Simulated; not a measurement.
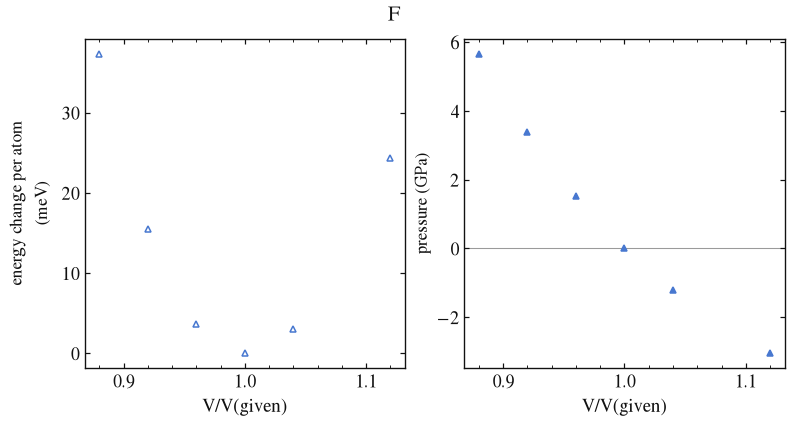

The picture above shows the energy change per atom and pressure against V/V(given) for F, space group C2/c (No. 15).

Structure:
```
CELL_PARAMETERS angstrom
3.06328 -1.84564 0.14803
3.06328 1.84564 0.14803
-1.32647 0.00000 6.82392
ATOMIC_POSITIONS crystal
F 0.92361 0.58622 0.09284
F 0.41378 0.07639 0.40716
F 0.07639 0.41378 0.90716
F 0.58622 0.92361 0.59284
```

Method: plane-wave DFT, scalar-relativistic PAW made under PBE with cores redone for the functional, no dispersion; the given relaxed cell is scaled uniformly, energy at zero smearing counts from the unscaled cell, pressure at the given Fermi-Dirac smearing is positive in compression. Level: PBE, no spin polarisation.

```json
{"setting": "wave cutoff", "value": "420 eV"}
{"setting": "smearing width", "value": "0.05 eV"}
{"setting": "k mesh", "value": "9×9×4"}
```

V(given) is 19.47 Å³/atom.

The point at V/V(given) 1.08 is left out of the plot. What does the calculation give there?

```csv
V/V(given),energy change per atom (meV),pressure (GPa)
1.08,11.45,-2.23
```

Note: bonds stretch with the cell, so the curve is stiffer than the relaxed crystal; no dispersion: the cell expands far past the measured one.

Timing: 7 timed runs behind this (PBE equation of state; inputs of 4 atoms) needed 4.8 to 8.6 s of wall time each (median 7.4 s), on one thread (processor not recorded). The program was a development build.
